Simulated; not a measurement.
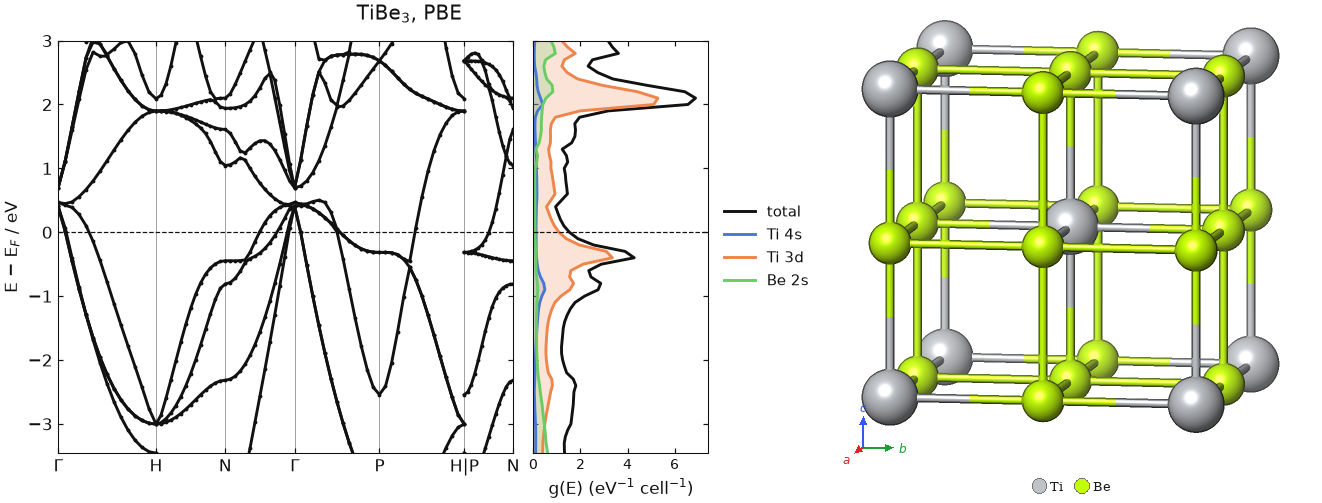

Write a caption that states what the plot shows.

Band structure and density of states of TiBe₃, space group Im-3m (No. 229), 4 atoms in the cell, beside the structure. DFT PBE, scalar-relativistic, plane waves, PAW, no spin polarisation, 14×14×14 k mesh, 420 eV cutoff, Gaussian smearing of 0.1 eV. Energies are counted from the Fermi level. The partial curves are projected on Löwdin-orthogonalised atomic shells.

A metal: 5 bands cross the Fermi level along this path. Bands cross the Fermi level on Γ–H, N–Γ, Γ–P, P–H and P–N, and not on H–N. At N the nearest levels lie 0.45 eV below and 1.04 eV above the Fermi level. The density of states at the Fermi level isn't well fixed here: it changes fast, and within 0.3 eV it runs from 1 to 3.9 per eV and cell.

The structure is an invented one, so it need not be a known or stable phase.

Timing: the PBE single point behind this (4 atoms in its input) took 78 s of wall time on one thread of Arm Neoverse V1, with a peak memory of 0.36 GiB. The host was shared, and the program was a development build.
